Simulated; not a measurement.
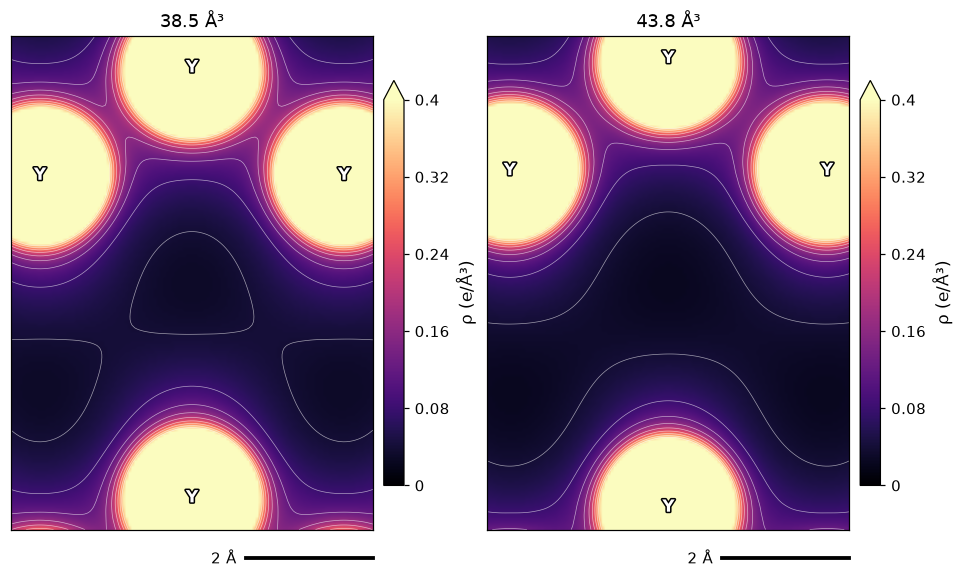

Y. The valence electron density of cells scaled evenly to different volumes (given per atom above each panel), on the (101̄) plane of each (indices in the axes of the cell below), at one length scale and on one colour scale.

A generated structure, not necessarily the stable one; the program warned that a starting moment wasn't kept; spin-polarised, but the moments vanished.

Level of theory: DFT, PBE, plane waves (420 eV) with PAW, scalar-relativistic.

The largest cell:

```
Y
1.0
     0.00000    3.52508    3.52508
     3.52508    0.00000    3.52508
     3.52508    3.52508    0.00000
Y
2
Direct
  0.12500 0.12500 0.12500
  0.87500 0.87500 0.87500
```

| volume (Å³/atom) | Y–Y contact in the plane (Å) | ρ at its midpoint (e/Å³) | pressure (GPa) | 
| --- | --- | --- | --- |
| 38.55 | 2.925 | 0.171 | 2.0 | 
| 40.30 | 2.969 | ? | ? | 
| 43.80 | 3.053 | 0.146 | 0.0 | 

> What values belong in the row with question marks?

Over the known rows ln ρ falls by 1.23 per Å of Y–Y distance (the line through the two), which gives 0.162 e/Å³ at 2.969 Å; the calculation gives 0.161 e/Å³. For the pressure, a straight line in volume between the neighbouring rows gives 1.3 GPa; the calculation gives 1.2.

Time and hardware: 3 timed runs behind this (PBE equation of state; inputs of 2 atoms) took 9.3 to 11 s of wall time each, on 2 threads of Arm Neoverse N1. Launch command: `dft run input.yaml --threads 2 --pin off --max-ram 6144MiB --backend cpu --events-out ev --progress --plain --runs-dir out`. The hosts were shared with other jobs. The program was a development build.
